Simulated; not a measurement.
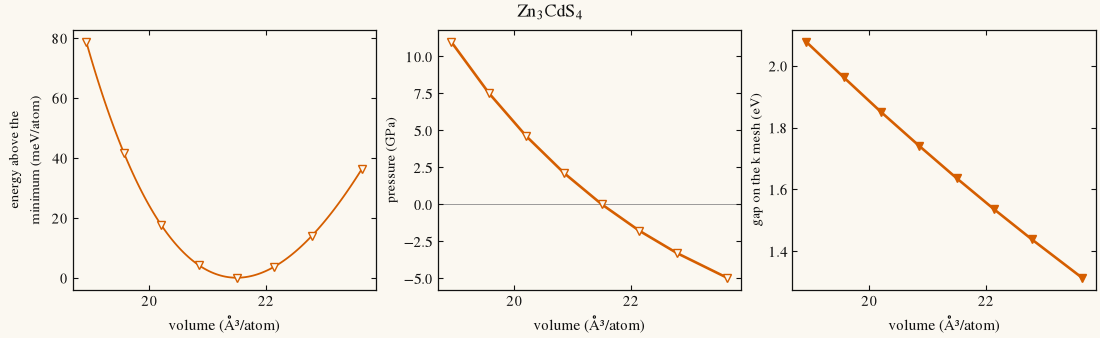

Plotted: energy above the minimum, pressure and gap on the k mesh against volume for Zn₃CdS₄, space group Pmm2 (No. 25) (cell built by us, not taken from a database).

Starting cell:
```
CELL_PARAMETERS angstrom
3.91748 0.00000 0.00000
0.00000 7.87645 0.00000
0.00000 0.00000 5.57360
ATOMIC_POSITIONS crystal
Zn 0.50000 0.25954 0.49952
Zn 0.00000 0.50000 0.99897
Zn 0.50000 0.74046 0.49952
Cd 0.00000 0.00000 0.99807
S 0.50000 0.00000 0.28644
S 0.00000 0.26506 0.73804
S 0.50000 0.50000 0.24139
S 0.00000 0.73494 0.73804
```

Calculation: third-order Birch-Murnaghan fit to density functional energies at scaled volumes of the given relaxed cell, shape and atoms relaxed at each volume (as far as symmetry leaves them free); energies count from the fitted minimum; plane waves with PAW datasets, Γ-centred k mesh. Level: PBE, no spin polarisation.

```
       setting     value
   wave cutoff    420 eV
        k mesh     8×4×6
   occupations  Gaussian
smearing width   0.02 eV
```

### Give the fitted equation-of-state parameters.

A third-order Birch–Murnaghan fit gives V0 = 21.50 Å³/atom, B0 = 64.5 GPa and B′ = 4.5.

### What does the pressure do across the range?

It falls from 10.98 GPa at volume 18.918 Å³/atom to −4.97 GPa at 23.647 Å³/atom, and changes sign near 21.50 Å³/atom.

### How does the gap on the k mesh respond?

It stays open and runs from 2.077 eV at volume 18.918 Å³/atom to 1.314 eV at 23.647 Å³/atom.

Wall times with 8 atoms in the input, where recorded: PBE cell relaxation, 14 s; PBE fixed-volume relaxation (7 runs), 20 to 25 s each. They ran on 4 threads of Intel Xeon 6975P-C (Granite Rapids). Launch command: `dft run input.yaml --threads 4 --pin off --max-ram 8192MiB --backend cpu --events-out ev --progress --plain --runs-dir out`. The times give a sense of scale, and aren't a controlled comparison. The hosts were shared with other jobs. The program was a development build.
